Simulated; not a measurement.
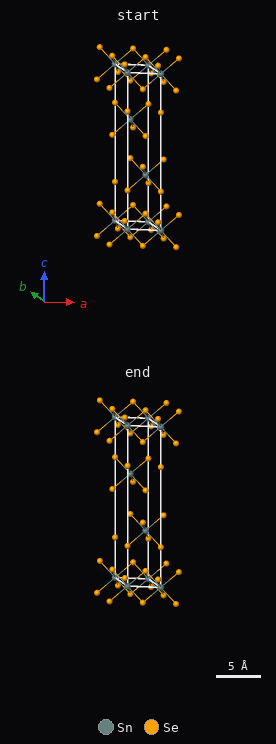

The structure of crystalline SnSe2 (built on the CdCl2 (3R octahedral) bulk type) before (top) and after (bottom) a relaxation, at one scale.

Style: ball-and-stick. Shown: the conventional cell (3 times the calculation's cell), slightly off an axis. Lengths and directions refer to the drawn axes.

Theory: DFT, r2SCAN+rVV10, plane waves, PAW.

The input:
```yaml
crystal:
  lattice:
    - [1.9173266257, 1.1069690435, 6.1777082578]
    - [-1.9173266257, 1.1069690435, 6.1777082578]
    - [0.0, -2.213938087, 6.1777082578]
  atoms:
    - { symbol: Sn, position: [0.0, 0.0, 0.0] }
    - { symbol: Se, position: [0.2474802654, 0.2474802654, 0.2474802654] }
    - { symbol: Se, position: [0.7525197346, 0.7525197346, 0.7525197346] }
kpoints:
  mp_grid: { grid: [8, 8, 8] }
hamiltonian:
  xc: r2scan
  dispersion: rvv10
scf:
  occupations: { method: fermi_dirac, width: 0.02 }
relax:
  f_tol: 0.005
  cell: {}
```

Launched with:
```bash
dft run input.yaml --threads 2 --pin off --max-ram 2211MiB --backend cpu --events-out ev --progress --plain --runs-dir out
```

Summarise the run.

Over 3 accepted moves (5 points after the start) the energy falls by 3.9 meV per atom. Largest force component: 0.27 eV/Å at the start, 0.0029 eV/Å at the end. The pressure goes from −0.65 to 0.03 GPa. The line search rejected the trial step at point 1 of the run, counted from 0. The SCF was repeated once at an unchanged geometry on a basis and grid sized afresh for the cell, which shifted the energy by less than 0.05 meV per atom at most. The largest moves relative to the cell, 0.058 Å, are those of Se2 and Se3. Se3 goes along −c. Sn stays in place. Cell: a = b 3.835 → 3.825 Å (−0.3 %), c 18.533 → 19.005 Å (+2.5 %). Volume +2.0 %. Among the contacts that change: Sn1–Se2 2.726 → 2.711 Å. The space group stays R-3m (No. 166).

The r2SCAN+rVV10 relaxation behind this (3 atoms in its input) needed 69 s of wall time on 2 threads of Intel Xeon Platinum 8259CL (Skylake/Cascade Lake), with a peak memory of 0.82 GiB. The host was shared, and the program was a development build.
